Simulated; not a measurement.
# Geometry relaxation, with input and output: Ge2Si

The run: geometry relaxation of Ge2Si (P-3m1, 6 atoms in the cell). Method and program: DFT PBE, scalar-relativistic, plane waves, PAW, no spin polarisation.

The structure was made by a generator, so it may or may not be a known phase. Figures and captions count atoms from 1; the log counts them from 0 in places.

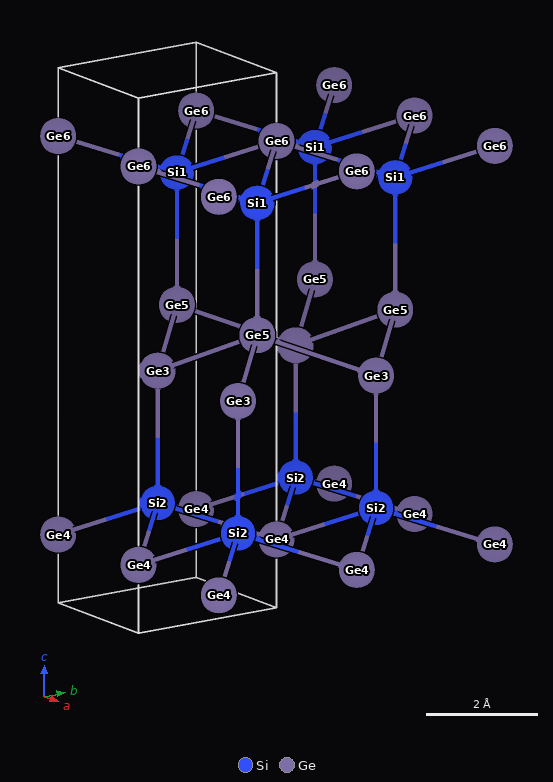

Fig. 1: The starting structure (ball-and-stick view of the cell of the calculation, repeated 2 × 2 × 1, seen slightly off an axis; atoms are numbered from 1 in the order of the input). An atom can appear more than once, as a periodic image. Near neighbours in the periodic cell (some may lie outside the picture): Si has 4 Ge at 2.42 to 2.44 Å; Ge has 3 Ge at 2.46 Å and 1 Si at 2.42 Å; Ge has 1 Ge at 2.50 Å and 3 Si at 2.44 Å.

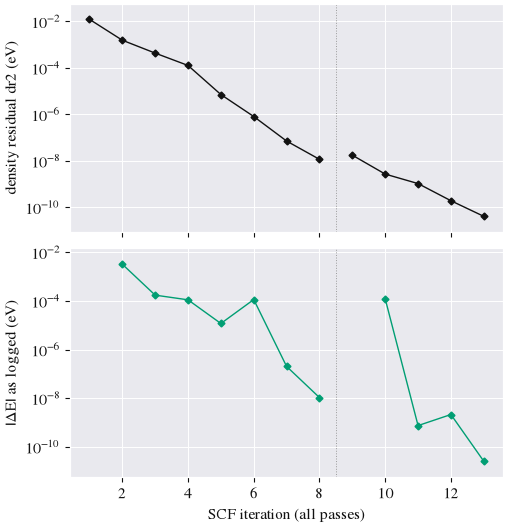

Fig. 2: Convergence of the self-consistent field: density residual dr2 and size of the energy change against the SCF iteration. The dotted lines part the SCF passes of the relaxation: geometry steps, rejected trials and re-solves on a re-selected basis. The passes take 8 and 5 iterations.

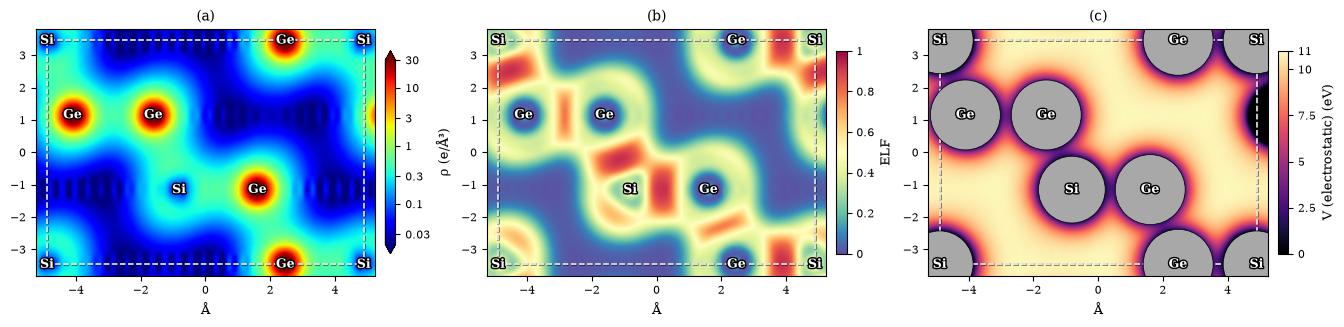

Fig. 3: (a) valence pseudo-density; (b) electron localisation function; (c) electrostatic potential energy of an electron on the (110) plane of the conventional cell. Grey discs, where drawn, cover atomic cores. Ge–Ge (2.46 Å): ρ is about 0.5 e/Å³ halfway; the ELF peaks at about 0.75 between the atoms (a covalent bond). The density dies away to nearly zero in the voids. Outside the cores the potential energy rises away from the atoms and is highest about 2.4 Å from the nearest atoms; outside the discs it spans about 10 eV, and its zero is arbitrary. The plotted fields are those of the smooth pseudo-waves, so they aren't physical inside the PAW spheres.

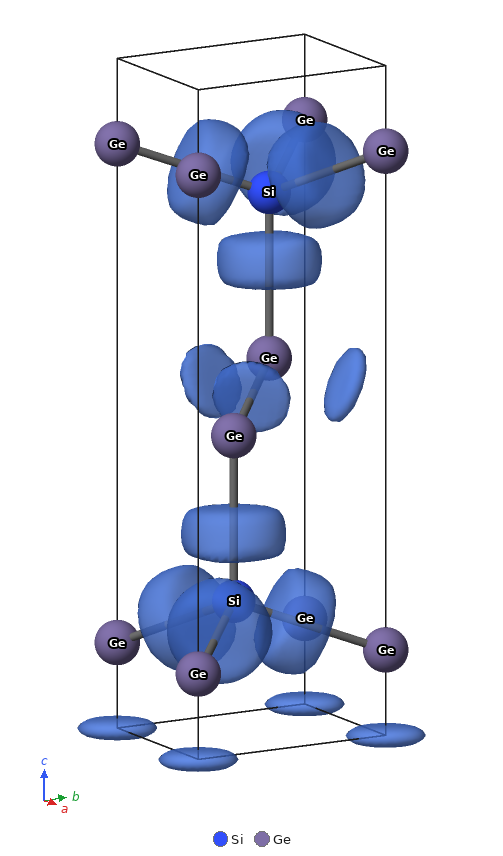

Fig. 4: Isosurface of the electron localisation function at 0.7 (blue), seen slightly off an axis. Only the valence region is drawn (cores and ρ < 0.01 e/Å³ removed). Sticks mark near contacts. The outline is the cell set on symmetry axes. Values along some short contacts: Si–Ge (2.42 Å): the ELF peaks at about 0.90 between the atoms (a shared electron pair). Ge–Ge (2.46 Å): the ELF peaks at about 0.75 between the atoms, which marks a shared electron pair.

The input and output of the run follow.

Input file
```yaml
crystal:
  lattice:
    - [3.9955313, 0.0, 0.0]
    - [-1.9977656, 3.4602316, 0.0]
    - [0.0, 0.0, 9.7871257]
  atoms:
    - { symbol: Si, position: [0.3333333, 0.6666667, 0.791495] }
    - { symbol: Si, position: [0.6666667, 0.3333333, 0.208505] }
    - { symbol: Ge, position: [0.6666667, 0.3333333, 0.455877] }
    - { symbol: Ge, position: [0.0, 0.0, 0.127624] }
    - { symbol: Ge, position: [0.3333333, 0.6666667, 0.544123] }
    - { symbol: Ge, position: [0.0, 0.0, 0.872376] }
basis:
  ecutwfc: 420
kpoints:
  mp_grid: { grid: [12, 12, 4] }
hamiltonian:
  xc: pbe
scf:
  occupations: { method: gaussian, width: 0.02 }
output:
  forces: true
  stress: true
  eigenvalues: true
  write_density: true
  write_potential: true
  elf: true
  volumetric_format: npy
relax:
  adjacent_minimum: "off"
  f_tol: 0.01
  max_steps: 80
  cell: { stress_tol: 0.05 }
```

Run as:
```bash
dft run input.yaml --threads 4 --pin off --max-ram 8192MiB --backend cpu --events-out ev --progress --plain --runs-dir out
```

Log
```
Engine: dft, aarch64-unknown-linux-gnu
Pseudopotentials: kind: paw
Pseudopotential: Si, paw, valence charge 4, recommended cutoff 420 eV (normal), Si.paw
Pseudopotential: Ge, paw, valence charge 14, recommended cutoff 420 eV (normal), Ge.paw
Functional definition: PBE
  parameter kappa = 0.804
  parameter beta = 0.06672455060314922
  exchange = pbe_x(kappa = kappa, mu = beta*pi^2/3)
  correlation = pbe_c(beta = beta)
Crystal: 6 atoms, lattice volume = 135.312 Å³
Basis set: ecut = 420 eV, 2649 PW (Γ), exchange–correlation on 54×54×144 points (8 copies of the dense FFT grid, shifted against one another)
Bands: 39, of which v1, the nominal top of the filled ones, is band 32 counted from 1 (31 counted from 0)
Symmetry: 12 space group operations
Space group: P-3m1 (ITA 164), of the structure as read, at distance tolerance 5.1e-5 Å
k-points: 69 of 576
Non-local potential: Si, projectors of the file, l = 0: 2, l = 1: 2, l = 2: 2
Non-local potential: Ge, projectors of the file, l = 0: 2, l = 1: 2, l = 2: 3, l = 3: 1
PAW form: soft (Blöchl's): semilocal exchange-correlation on the pseudo side does not see the compensation charge
PAW one-centre angular grid: Si, 110 points (default); XC on 64 Gauss nodes
PAW one-centre angular grid: Ge, 590 points (default); XC on 64 Gauss nodes
Initial density: superposition of atomic densities (neutral atoms: chi_scale 0, normalization atom), corrected by the library's trained network
Initial wavefunctions: pseudopotential atomic-orbital guess
Functional: x = pbe(κ = 0.804, μ = 0.2195149727645171), c = pbe(β = 0.06672455060314922)
SCF iter   1: F=—  HF=-18451.435985 eV  |F-HF|=—  |Δ(HF+E_count)|=         —  Δρ=1.58e-3  dr2=1.23e-2  ethr=1.77e-3  ⟨swp⟩=6.8  Hψ=10982  notcnv=0
preconditioner: auto → Resta (q_TF=auto, 2.408 Å⁻¹)  ε∞=2.6  [insulator: Δε(μ)=0.473 eV  Ē_g=20.153 eV  σ=0.020 eV  W_gap=1.00  n_scr=36 (ndim 8)  ℏωp=25.5 eV  f_vac=0.027  D(μ)=0.00/eV (n_scr^D=0)  ε∞_Penn≈2.6]
SCF iter   2: F=—  HF=-18451.432746 eV  |F-HF|=—  |Δ(HF+E_count)|=   3.24e-3  Δρ=1.03e-3  dr2=1.55e-3  ethr=1.92e-5  ⟨swp⟩=2.9  Hψ=5957  notcnv=0  defer=139
SCF iter   3: F=—  HF=-18451.432573 eV  |F-HF|=—  |Δ(HF+E_count)|=   1.73e-4  Δρ=5.12e-4  dr2=4.32e-4  ethr=2.43e-6  ⟨swp⟩=2.0  Hψ=4698  notcnv=0  defer=139
SCF iter   4: F=—  HF=-18451.432683 eV  |F-HF|=—  |Δ(HF+E_count)|=   1.11e-4  Δρ=2.25e-4  dr2=1.27e-4  ethr=6.75e-7  ⟨swp⟩=2.9  Hψ=4819  notcnv=0  defer=139
SCF iter   5: F=—  HF=-18451.432695 eV  |F-HF|=—  |Δ(HF+E_count)|=   1.18e-5  Δρ=6.45e-5  dr2=7.12e-6  ethr=1.98e-7  ⟨swp⟩=2.0  Hψ=4712  notcnv=0  defer=139
SCF iter   6: F=—  HF=-18451.432581 eV  |F-HF|=—  |Δ(HF+E_count)|=   1.14e-4  Δρ=2.05e-5  dr2=8.08e-7  ethr=1.11e-8  ⟨swp⟩=2.0  Hψ=4760  notcnv=0  defer=139
SCF iter   7: F=—  HF=-18451.432581 eV  |F-HF|=—  |Δ(HF+E_count)|=   2.02e-7  Δρ=8.18e-6  dr2=7.10e-8  ethr=1.56e-10  ⟨swp⟩=10.8  Hψ=19431  notcnv=0
SCF iter   8: F=-18451.432581 eV  HF=-18451.432581 eV  |F-HF|=1.81e-8  |Δ(HF+E_count)|=   1.06e-8  Δρ=4.45e-6  dr2=1.16e-8  ethr=1.11e-10  ⟨swp⟩=8.1  Hψ=17683  notcnv=0
SCF 1 converged in 8 iterations: F = -18451.432581 eV  dr2 = 1.16e-8
  greatest PAW one-centre occupation: 0.998 electrons in one spin orbital (limit 2), on the Ge atom at site 4 (counted from 0), in its partial waves of l = 2
relax step   1: F+E_penalty+E_count = -18451.43258133 eV  Δ(F+E_penalty+E_count) = +0.000e0 eV  max|allowed force component| = 1.620e-3 eV/Å  Δτ_max = 0.0000 Å  P = +0.001 GPa  Ω = 135.312 Å³  (8 SCF iters, dr2 threshold 1.00e-7 eV, accepted)
Initial density: handed on by an earlier stage of this run
Initial wavefunctions: pseudopotential atomic-orbital guess (no wavefunctions were taken with the density)
iter 1 solved again at ethr=2.71e-7 eV; its pass at ethr=3.10e-3 eV (dr2=1.74e-4 eV) is discarded
SCF iter   1: F=—  HF=-18451.432704 eV  |F-HF|=—  |Δ(HF+E_count)|=         —  Δρ=5.75e-6  dr2=1.75e-8  ethr=2.71e-7  ⟨swp⟩=2.6  Hψ=16703  notcnv=0
eigensolver tolerance schedule: the retry pair's looser diagonalisation over-reported the residual by 9914.48 of it (diagonalisation noise at 6.57 of the residual, at the tolerance the schedule requests for it); recorded, not acted on — ethr = c·dr2/N_el stays at c = 1.0e-1
preconditioner: auto → Resta (q_TF=auto, 2.408 Å⁻¹)  ε∞=2.6  [insulator: Δε(μ)=0.465 eV  Ē_g=20.152 eV  σ=0.020 eV  W_gap=1.00  n_scr=36 (ndim 8)  ℏωp=25.5 eV  f_vac=0.021  D(μ)=0.00/eV (n_scr^D=0)  ε∞_Penn≈2.6]
SCF iter   2: F=—  HF=-18451.432581 eV  |F-HF|=—  |Δ(HF+E_count)|=   1.22e-4  Δρ=1.52e-6  dr2=2.69e-9  ethr=2.74e-11  ⟨swp⟩=3.0  Hψ=7081  notcnv=0
SCF iter   3: F=—  HF=-18451.432581 eV  |F-HF|=—  |Δ(HF+E_count)|=  7.46e-10  Δρ=1.02e-6  dr2=1.05e-9  ethr=4.20e-12  ⟨swp⟩=2.0  Hψ=4828  notcnv=0
SCF iter   4: F=—  HF=-18451.432581 eV  |F-HF|=—  |Δ(HF+E_count)|=   2.13e-9  Δρ=3.94e-7  dr2=1.92e-10  ethr=1.64e-12  ⟨swp⟩=2.0  Hψ=4899  notcnv=0
SCF iter   5: F=-18451.432581 eV  HF=-18451.432581 eV  |F-HF|=1.82e-11  |Δ(HF+E_count)|=  2.55e-11  Δρ=1.89e-7  dr2=4.09e-11  ethr=1.00e-12  ⟨swp⟩=6.1  Hψ=11191  notcnv=0
SCF 2 converged in 5 iterations: F = -18451.432581 eV  dr2 = 4.09e-11
relax step   2: F+E_penalty+E_count = -18451.43258134 eV  Δ(F+E_penalty+E_count) = -1.583e-8 eV  max|allowed force component| = 1.623e-3 eV/Å  Δτ_max = 0.0000 Å  P = +0.001 GPa  Ω = 135.312 Å³  stress off target by 5.43e-3 GPa  SCF on the basis re-selected at this cell (its energy is not comparable with the rows above)  (5 SCF iters)
basis re-selected at this cell: Δ(F+E_penalty+E_count) = -1.583e-8 eV, ΔP = +0.000 GPa vs the last step (what re-selecting the basis moved, of the pressure what is left beyond the Pulay correction that the steps carried, after the strain that the cell walked since its last selection, with what the two solves' SCF thresholds leave and, on support functions, any second-order correction that the steps lacked; it is no measure of the basis error at this ecutwfc). This SCF's stress stands 5.43e-3 GPa from its target on what of the cell is left free (relax.cell.stress_tol is 5.00e-2 GPa) and its largest allowed force component is 1.62e-3 eV/Å (relax.f_tol is 1.00e-2 eV/Å): within both
SCF converged after 5 iterations
Free energy (F): -18451.432581 eV
Harris-Foulkes:  -18451.432581 eV  (|F-HF|=1.82e-11)
Internal energy: -18451.432581 eV  (E = F + TS)
E sigma→0 (E₀):  -18451.432581 eV
Fermi energy:    7.685135 eV
--- Per-component energies (eV) ---
  E_band       = -630.080427
  E_kinetic    = 523.669059
  E_local      = -10730.824443  (includes V_loc(G=0)·N_el)
  E_nonlocal   = 1725.938769
  E_hartree    = 4729.624157
  E_xc         = -411.365086
  E_vxc        = -350.242585  (∫ρ·V_xc dr)
  E_paw        = -9105.471599  (= ΣΔE_a)
  E_vpaw       = -1257.871026  (= ΣTr[D̂ρ^β])
  E_aug_tail   = 0.001200  (compensation charges beyond the density's cutoff)
  E_ewald      = -5183.004638
  E_smearing   = -0.000000  (= −TS)
  E_closure    = -0.000000  (closes the sum)
  Σ components = -18451.432581   (vs F -18451.432581, Δ=0.00e0)
--- Forces (eV/Å), atoms counted from 1 ---
  atom   1  Si     0.00000000    -0.00000000     0.00156138
  atom   2  Si    -0.00000000     0.00000000    -0.00156138
  atom   3  Ge     0.00000000    -0.00000000     0.00149845
  atom   4  Ge     0.00000000    -0.00000000     0.00162308
  atom   5  Ge    -0.00000000     0.00000000    -0.00149845
  atom   6  Ge    -0.00000000     0.00000000    -0.00162308
  max |Σ_I F_I| component: 1.85e-17 eV/Å
--- Stress (GPa, compression-positive) ---
       -0.000892      -0.000000       0.000000
        0.000000      -0.000892      -0.000000
        0.000000      -0.000000       0.005434
  P = ⅓ Tr σ = 0.0012 GPa (0.012 kbar)
--- Band table (eV; the first three rows and the last of 69) ---
  k-point 0: bands = ["-17.1413", "-17.1165", "-17.1165", "-17.0629", "-17.0629", "-17.0445", "-17.0445", "-17.0309", "-17.0309", "-17.0174", "-17.0174", "-16.9836", "-16.9836", "-16.9788", "-16.9755", "-16.9450", "-16.8757", "-16.8757", "-16.8434", "-16.8434", "-4.8527", "-3.7183", "-3.4422", "1.4309", "1.9693", "6.2295", "6.2295", "6.4116", "6.4116", "7.3955", "7.4528", "7.4528", "7.9779", "8.1310", "8.3959", "9.9110", "9.9110", "9.9768", "10.8784"]
  k-point 1: bands = ["-17.1413", "-17.1166", "-17.1166", "-17.0628", "-17.0628", "-17.0445", "-17.0445", "-17.0309", "-17.0309", "-17.0174", "-17.0174", "-16.9836", "-16.9836", "-16.9788", "-16.9755", "-16.9450", "-16.8757", "-16.8757", "-16.8434", "-16.8434", "-4.7720", "-4.1147", "-3.0225", "0.6267", "3.0718", "6.1389", "6.1389", "6.1531", "6.5917", "6.5917", "7.3084", "7.3084", "8.0129", "8.4151", "8.8196", "10.1154", "10.1154", "10.3905", "10.8067"]
  k-point 2: bands = ["-17.1413", "-17.1166", "-17.1166", "-17.0628", "-17.0628", "-17.0446", "-17.0446", "-17.0309", "-17.0309", "-17.0174", "-17.0174", "-16.9836", "-16.9836", "-16.9788", "-16.9755", "-16.9450", "-16.8757", "-16.8757", "-16.8434", "-16.8434", "-4.5904", "-4.4431", "-2.7541", "0.1937", "4.5479", "4.5939", "6.0899", "6.0899", "6.8034", "6.8034", "7.0957", "7.0957", "7.9566", "8.7244", "8.7388", "10.5137", "10.5137", "10.5433", "10.5433"]
  k-point 68: bands = ["-17.1489", "-17.1370", "-17.0654", "-17.0654", "-17.0637", "-17.0637", "-17.0278", "-17.0278", "-17.0139", "-17.0139", "-16.9850", "-16.9850", "-16.9692", "-16.9692", "-16.9652", "-16.9524", "-16.9391", "-16.8818", "-16.8818", "-16.8066", "-2.1219", "-1.7998", "-1.7998", "-0.3606", "0.2460", "0.2460", "3.4180", "3.4180", "3.5723", "4.6703", "4.6703", "4.7350", "10.3321", "10.5650", "10.5650", "10.9808", "10.9808", "11.0629", "13.0688"]
--- Relaxed structure (1 steps of the walk, 1 accepted, 1 SCFs on fresh bases) ---
  F+E_penalty+E_count = -18451.43258134 eV   max|allowed force component| = 1.623e-3 eV/Å   (the final SCF, on the basis selected at the relaxed cell)
  cell:  # Å, volume = 135.3116 Å³
    - [3.99553129571845, -2.8867513469384143e-8, 0.0]
    - [-1.9977656228592249, 3.4602316181416883, 0.0]
    - [0.0, 0.0, 9.7871257]
  atoms:
    - { symbol: Si, position: [0.3333333333333333, 0.6666666666666665, 0.791495] }
    - { symbol: Si, position: [0.6666666666666666, 0.33333333333333326, 0.20850499999999997] }
    - { symbol: Ge, position: [0.6666666666666666, 0.33333333333333326, 0.4558769999999999] }
    - { symbol: Ge, position: [0.0, 0.0, 0.127624] }
    - { symbol: Ge, position: [0.3333333333333333, 0.6666666666666665, 0.544123] }
    - { symbol: Ge, position: [0.0, 0.0, 0.8723760000000002] }
```

Trajectory as extended XYZ (Å, eV, eV/Å), 2 frames, from step=1 to step=2
```
6
Lattice="3.9955 0.0000 0.0000 -1.9978 3.4602 0.0000 0.0000 0.0000 9.7871" Properties=species:S:1:pos:R:3:forces:R:3 step=1 energy=-18451.43258 pressure_GPa=0.00
Si    0.0000    2.3068    7.7465    0.0000   0.0000   0.0015
Si    1.9978    1.1534    2.0407    0.0000   0.0000  -0.0015
Ge    1.9978    1.1534    4.4617    0.0000   0.0000   0.0015
Ge    0.0000    0.0000    1.2491    0.0000   0.0000   0.0016
Ge    0.0000    2.3068    5.3254    0.0000   0.0000  -0.0015
Ge    0.0000    0.0000    8.5381    0.0000   0.0000  -0.0016
6
Lattice="3.9955 0.0000 0.0000 -1.9978 3.4602 0.0000 0.0000 0.0000 9.7871" Properties=species:S:1:pos:R:3:forces:R:3 step=2 energy=-18451.43258 pressure_GPa=0.00
Si    0.0000    2.3068    7.7465    0.0000   0.0000   0.0016
Si    1.9978    1.1534    2.0407    0.0000   0.0000  -0.0016
Ge    1.9978    1.1534    4.4617    0.0000   0.0000   0.0015
Ge    0.0000    0.0000    1.2491    0.0000   0.0000   0.0016
Ge    0.0000    2.3068    5.3254    0.0000   0.0000  -0.0015
Ge    0.0000    0.0000    8.5381    0.0000   0.0000  -0.0016
```

Results in brief

- outcome: converged
- space group (tolerance 0.01 Å): P-3m1 (164)
- electrons treated: 64
- free energy: −18451.4326 eV
- Fermi energy: 7.685 eV
- gap on the k-point mesh: 0.47 eV
- pressure: 0.00 GPa
- final volume: 135.31 Å³
- largest force (length of the vector) at the end: 0.002 eV/Å
- final cell: a = 3.996 Å, b = 3.996 Å, c = 9.787 Å, α = 90.00°, β = 90.00°, γ = 120.00°
- hardware: 4 threads of Arm Neoverse V2, 240 GiB of memory available, shared host
- wall time: 14 s (CPU time 55 s)
- peak memory: 0.63 GiB
